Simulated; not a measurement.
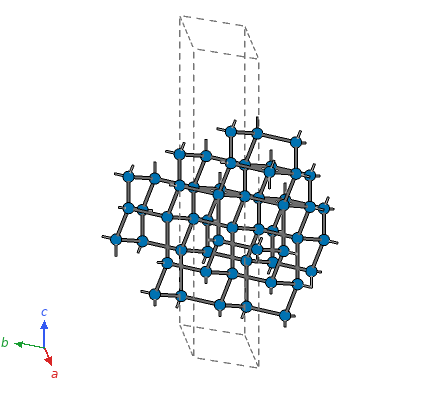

A cut-out of a periodic net derived from a crystal structure. Nodes are coloured by topological kind. Edges to nodes outside the piece are drawn as stubs.

What net is this?

Answer. A uninodal 4-connected, three-periodic net. It is the dia net, known from diamond, zinc blende and cristobalite.

Give point symbol and coordination sequence.

Answer. 6^6, sequence 4, 12, 24, 42, 64, 92.

Origin of the net. The compound is SiC (space group R-3m, No. 166), taken as the input geometry of an electronic-structure calculation (not necessarily at equilibrium); the starting structure was generated, so it need not be a known form of this composition. Bonds are taken as C–C below 1.8 Å, C–Si below 2.1 Å and Si–Si below 2.7 Å. Atoms with one bond or none are removed and atoms with two bonds are replaced by edges, until no such atom is left. C and Si are 4-connected nodes.

The calculation behind this (4 atoms in its input) took 3.1 min (wall time) on one NVIDIA H100 GPU, with 2 threads of AMD EPYC 7R13 (Zen 3). The host was shared, and the program was a development build.
